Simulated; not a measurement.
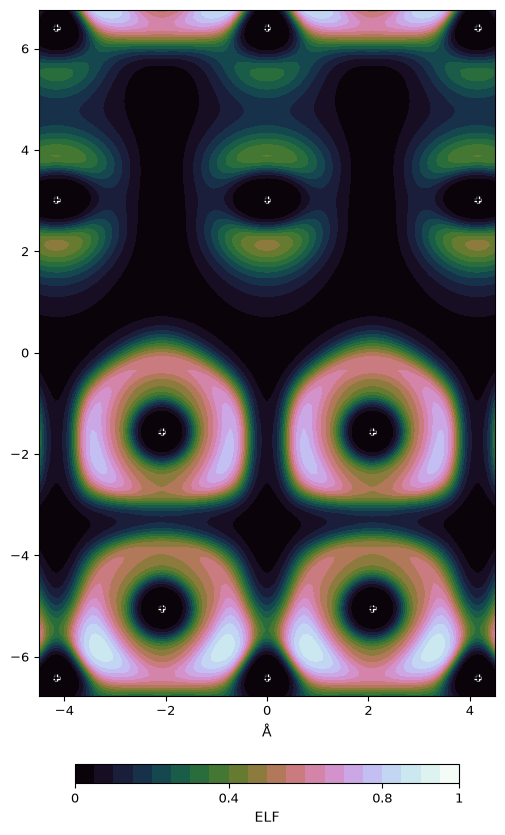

The ELF on a plane through atoms (crosses mark nuclei in the plane).

These are results of DFT PBE, scalar-relativistic, plane waves, PAW, not measurements.

Candidates:
A. BeTe, a = 3.76 Å, b = 4.15 Å, c = 12.83 Å, α = 90.00°, β = 90.00°, γ = 90.00°. Space group Imm2; a structure generated by program, which may or may not match a known phase.
B. InP, a = 7.28 Å, b = 7.28 Å, c = 4.21 Å, α = 90.00°, β = 90.00°, γ = 90.00°. Space group P4₂/mnm; a structure generated by program, which may or may not match a known phase.
C. Si, a = 6.42 Å, b = 6.42 Å, c = 5.27 Å, α = 90.00°, β = 90.00°, γ = 90.00°. Space group P42₁2; a structure generated by program, which may or may not match a known phase.

Which candidate gave the map?

Candidate A: BeTe on the (100) plane of the conventional cell, which holds Be and Te. Be–Te (2.49 Å): the ELF peaks at about 0.90 between the atoms.

Wall time of the runs: PBE single point (8 atoms), 4 min; PBE cell relaxation (2 runs, 4 to 10 atoms), 2.1 to 14 min each. They ran on one thread of Arm Neoverse V1. The times give a sense of scale, and aren't a controlled comparison. The hosts were shared with other jobs. The program was a development build.
